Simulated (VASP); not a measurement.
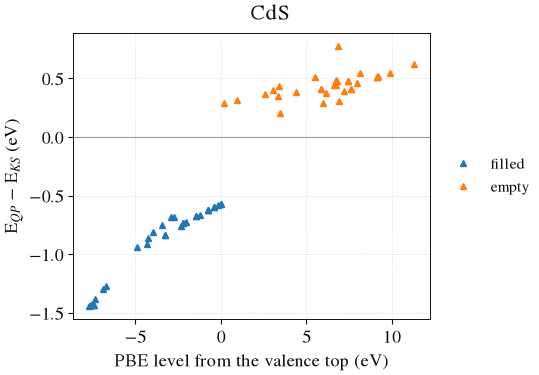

Quasiparticle corrections against the Kohn-Sham levels, at the k points for which they were computed.

System: CdS, space group Fm-3m (No. 225), 2 atoms in the cell, rocksalt type.

```yaml
crystal:
  lattice:
    - [0.00000, 2.72678, 2.72678]
    - [2.72678, 0.00000, 2.72678]
    - [2.72678, 2.72678, 0.00000]
  atoms:
    - { symbol: Cd, position: [0.00000, 0.00000, 0.00000] }
    - { symbol: S, position: [0.50000, 0.50000, 0.50000] }
```

Computed with VASP 6.6.1: G0W0 on PBE, plane waves, PAW, 4×4×4 k mesh, 400 eV cutoff.

Q: What are the Kohn-Sham and quasiparticle gaps on the mesh?

A: The gap on the mesh goes from 0.21 eV in PBE to 1.07 eV, an opening of 0.86 eV.

Q: How is the correction shared between the two band edges?

A: The valence top moves by −0.57 eV and the conduction bottom by +0.29 eV.

Q: Would a rigid shift of the empty bands (a scissor) do within 3 eV of the edges?

A: A rigid shift does only roughly: within 3 eV of the edges the corrections spread by 0.2 eV among the filled and 0.1 eV among the empty levels.

These values hold for 121 empty bands and a screening cutoff of 120 eV on this mesh, not for the basis limit.
